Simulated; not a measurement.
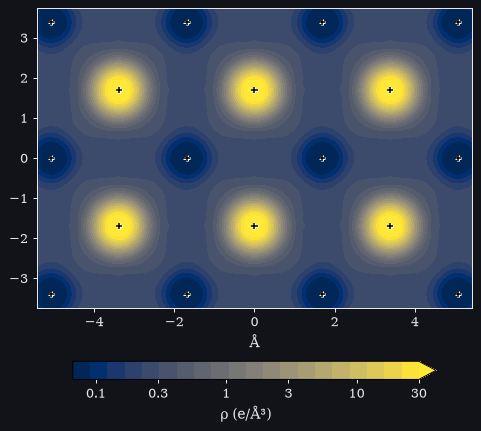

The valence electron density on a plane through atoms (crosses mark nuclei in the plane).

These are results of DFT PBE, scalar-relativistic, plane waves, PAW, not measurements.

Candidates:
A. Li, a = 3.44 Å, b = 3.44 Å, c = 3.44 Å, α = 90.00°, β = 90.00°, γ = 90.00°. Space group Im-3m; a generated structure, not necessarily the stable one.
B. InAs, a = 5.43 Å, b = 5.43 Å, c = 2.99 Å, α = 90.00°, β = 90.00°, γ = 90.00°. Space group I-4m2; a generated structure, not necessarily the stable one; computed pressure about 4 GPa in this cell.
C. AlNi3, a = 3.39 Å, b = 3.39 Å, c = 3.39 Å, α = 90.00°, β = 90.00°, γ = 90.00°. Space group Pm-3m; computed pressure about 40 GPa in this cell; spin-polarised.

Which system is this?

Answer. Candidate C: AlNi3 on the (001) plane of the conventional cell, which holds Al and Ni. Al–Ni (2.40 Å): ρ is about 0.36 e/Å³ halfway.

Time and hardware: 3 timed runs behind this (PBE cell relaxation; inputs of 2 to 4 atoms) needed 3.5 s to 2.6 min of wall time each, on 2 to 4 threads of various Intel Xeon processors. The hosts were shared, so the times are rough. The program was a development build.
